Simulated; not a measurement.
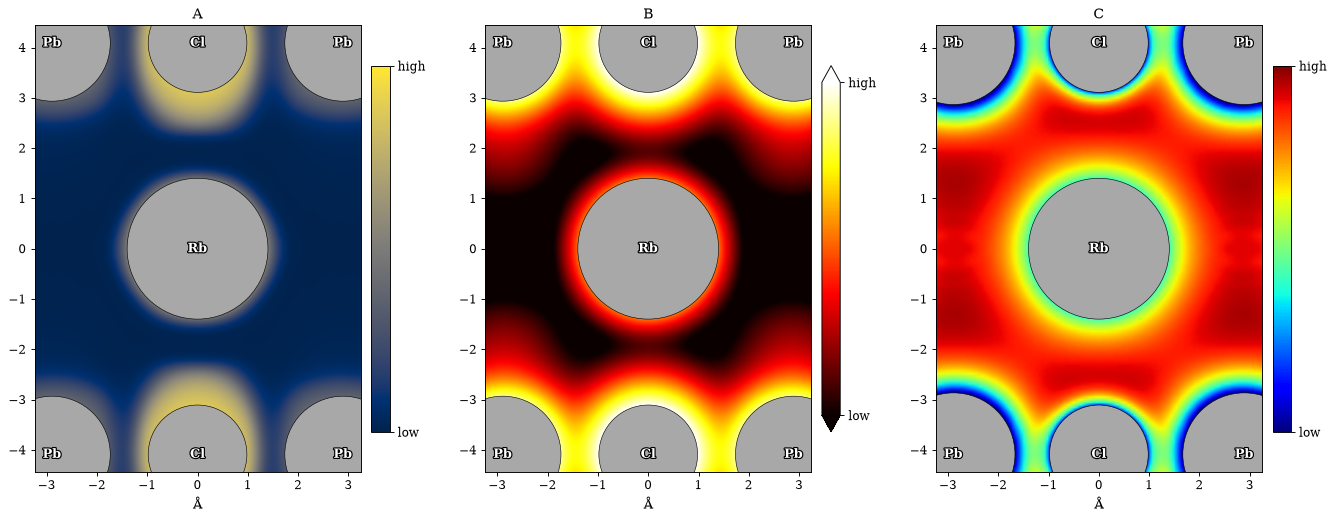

RbPbCl₃: 3 fields on the (011) plane of the conventional cell, with unlabelled colour scales. Grey discs cover the atomic cores.

Space group Pm-3m; a generated structure, not necessarily the stable one; changed on purpose from its base cell (volume × 1.042 of the coarse rest volume).

Theory: DFT PBE, scalar-relativistic, plane waves, PAW.

> Match the panels to the quantities (electron localisation function, electrostatic potential energy of an electron and valence pseudo-density).

Panel A: electron localisation function. Panel B: valence pseudo-density. Panel C: electrostatic potential energy of an electron (low next to the atoms, rising into the space between them). From the grid: Pb–Cl (2.89 Å): the density is about 0.22 e/Å³ at the midpoint; the ELF peaks at about 0.85 in the valence shell of Cl, 0.8 Å from its nucleus, and drops to about 0.15 between the two atoms. Rb–Cl (4.09 Å): ρ is about 0.02 e/Å³ halfway; the ELF is about 0 at the midpoint: a largely ionic contact.

Run time: the PBE single point behind this (5 atoms in its input) took 17 s (wall time) on one thread (processor not recorded). Launch command: `dft run input.yaml --threads 1 --pin off --max-ram 1228MiB --backend cpu --events-out ev --progress --plain --runs-dir out`. The program was a development build.
